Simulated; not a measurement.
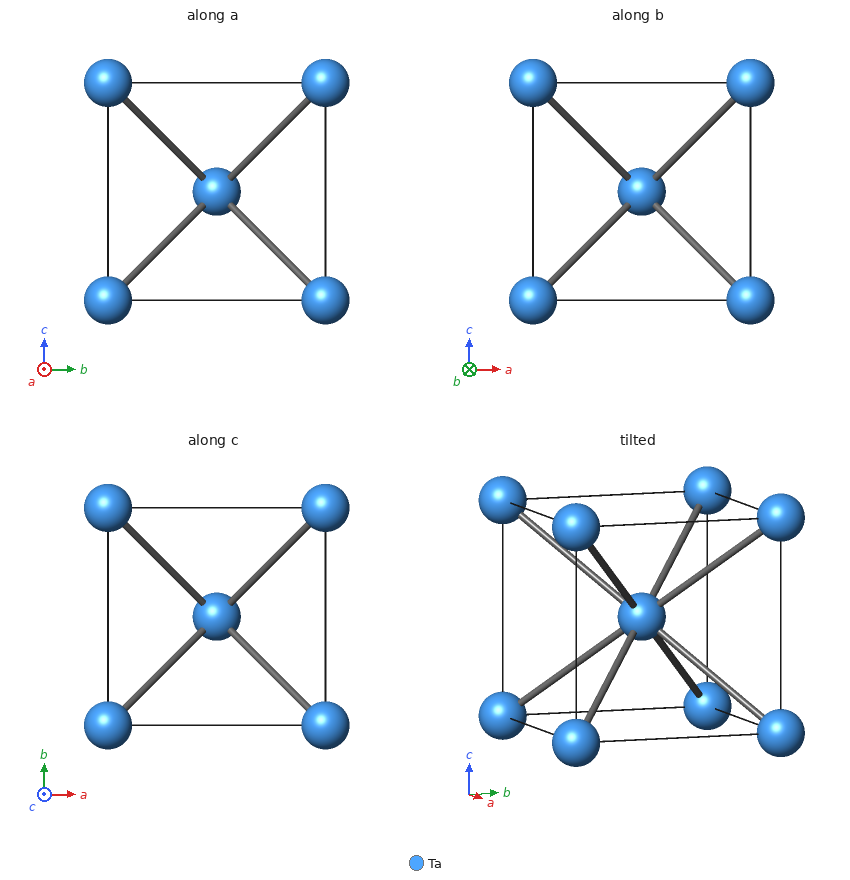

The structure above is drawn in ball-and-stick style and viewed along the a axis, along the b axis, along the c axis and slightly off an axis. The wireframe shows the conventional unit cell.

Lattice parameters: a = 3.3189 Å, b = 3.3189 Å, c = 3.3189 Å, α = 90.000°, β = 90.000°, γ = 90.000°.

Question: From the views, write a CIF in P1 with every atom of the cell.

Answer:
```cif
data_structure
_symmetry_space_group_name_H-M 'P 1'
_symmetry_Int_Tables_number 1
_cell_length_a 3.3189
_cell_length_b 3.3189
_cell_length_c 3.3189
_cell_angle_alpha 90.000
_cell_angle_beta 90.000
_cell_angle_gamma 90.000
_cell_volume 36.56
loop_
_atom_site_label
_atom_site_type_symbol
_atom_site_fract_x
_atom_site_fract_y
_atom_site_fract_z
_atom_site_occupancy
Ta1 Ta 0.0000 0.0000 0.0000 1
Ta2 Ta 0.5000 0.5000 0.5000 1
```

It goes back to the standard structure of this element. The cell was then set to another volume. It was run through an electronic-structure code as a DFT input.

Timing: a run of the PBE single point behind this needed 0.79 s on 2 threads (processor not recorded). The program was a development build.
